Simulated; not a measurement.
**HfSi$_{3}$O$_{8}$: density, localisation and related maps**

Input file:

```
crystal:
  lattice:
    - [3.4443547281, 0.0, 0.0]
    - [0.0, 5.814993982, 0.0]
    - [0.0, 0.0, 5.8223231925]
  atoms:
    - { symbol: Si, position: [0.5, 0.0, 0.5726417265] }
    - { symbol: Si, position: [0.0, 0.7522049473, -0.0568846915] }
    - { symbol: O, position: [0.5, 0.7909183911, 0.3861442451] }
    - { symbol: O, position: [0.0, 0.0, 0.0833717753] }
    - { symbol: O, position: [0.0, 0.0, 0.6618062596] }
    - { symbol: O, position: [0.5, 0.7626621065, 0.8441348258] }
    - { symbol: Hf, position: [0.5, 0.5, 0.530428807] }
    - { symbol: Si, position: [0.0, 0.2477950527, -0.0568846915] }
    - { symbol: O, position: [0.5, 0.2090816089, 0.3861442451] }
    - { symbol: O, position: [0.0, 0.5, 0.1040660737] }
    - { symbol: O, position: [0.0, 0.5, 0.7008965991] }
    - { symbol: O, position: [0.5, 0.2373378935, 0.8441348258] }
kpoints:
  mp_grid: { grid: [8, 4, 4] }
  band_path:
    path:
      - [0.0, 0.0, 0.0]
      - [0.5, 0.0, 0.0]
      - [0.5, 0.5, 0.0]
      - [0.0, 0.5, 0.0]
      - [0.0, 0.0, 0.5]
      - [0.5, 0.0, 0.5]
      - [0.5, 0.5, 0.5]
      - [0.0, 0.5, 0.5]
      - [0.375, 0.0, -0.5]
    npoints: 1
hamiltonian:
  xc: pbe
scf:
  occupations: { method: fixed }
  n_extra_bands: 14
magnetization:
  noncollinear: true
  spin_orbit: true
output:
  forces: true
  stress: true
  eigenvalues: true
  write_density: true
  write_potential: true
  elf: true
  volumetric_format: npy
```

Below, planes, directions and counts refer to the conventional cell (a = 3.44 Å, b = 5.81 Å, c = 5.82 Å, α = 90.00°, β = 90.00°, γ = 90.00°).

Space group Pmm2; a cell that goes back to a database of computed crystals (as listed there, or changed since), not necessarily the ambient phase; started from the tetragonal host prototype, which need not be the ambient phase; not relaxed (largest force 0.4 eV/Å); computed pressure about 7 GPa in this cell.

Method: DFT, PBE with spin-orbit coupling, plane waves, PAW.

Core electrons are frozen (PAW), and the valence fields are smoothed inside the atomic spheres.

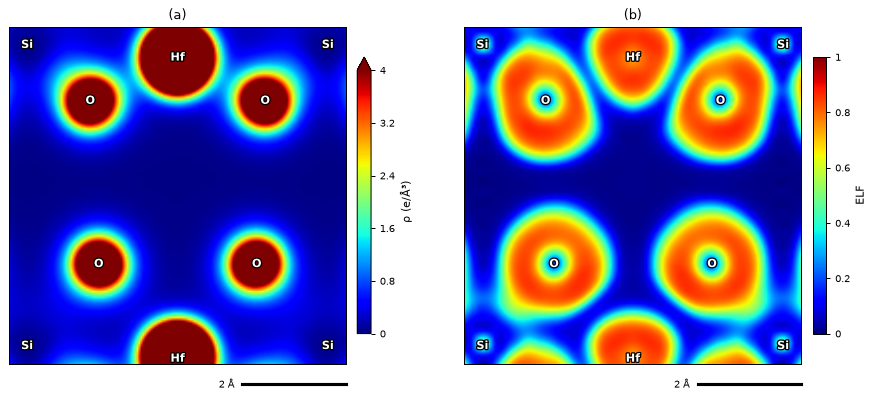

Figure 1. (a) valence charge density (pseudo); (b) ELF on the (100) plane of the conventional cell.

### What do the fields say about this system?

The section cuts through Si, O and Hf sites. Si–O (1.63 Å): ρ at the midpoint is about 1.2 e/Å³; the ELF peaks at about 0.85 between the atoms. Hf–O (1.89 Å): the density is about 1.3 e/Å³ at the midpoint; the ELF peaks at about 0.80 in the valence shell of O, 0.5 Å from its nucleus, and drops to about 0.25 between the two atoms; no localised pair shows between them. Between the atoms the lowest density in this plane is 0.03 e/Å³. The features right at Hf lie inside the PAW spheres, where the map follows smoothed inner orbitals and isn't to be read closely.

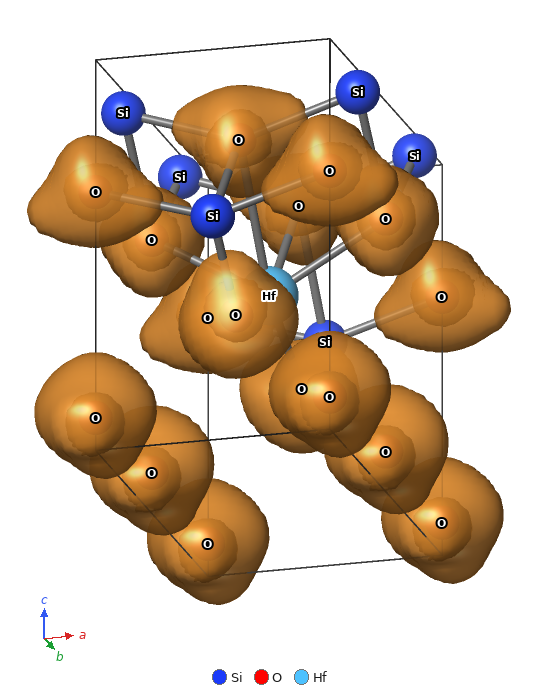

Figure 2. Isosurface of the electron localisation function at 0.75 (orange), seen at an oblique angle. Core shells and regions of very low density are left out. Sticks mark near contacts.

### What do the ELF domains correspond to?

At this value the surface marks out seven regions on O in which the atom's valence shell and bonds are merged and one region wrapped around O (its valence shell), counted in one cell of 12 atoms. Regions shared between cells count once.

### Metal or insulator at this level of theory?

It is gapped, with a Kohn–Sham gap of 3.9 eV on the k-point mesh, an upper bound to the gap of this method.

The run behind this (12 atoms in its input) took 17 s (wall time) on one NVIDIA H100 GPU, with 2 threads of AMD EPYC 7R13 (Zen 3). The machine was shared, and the program was a development build.
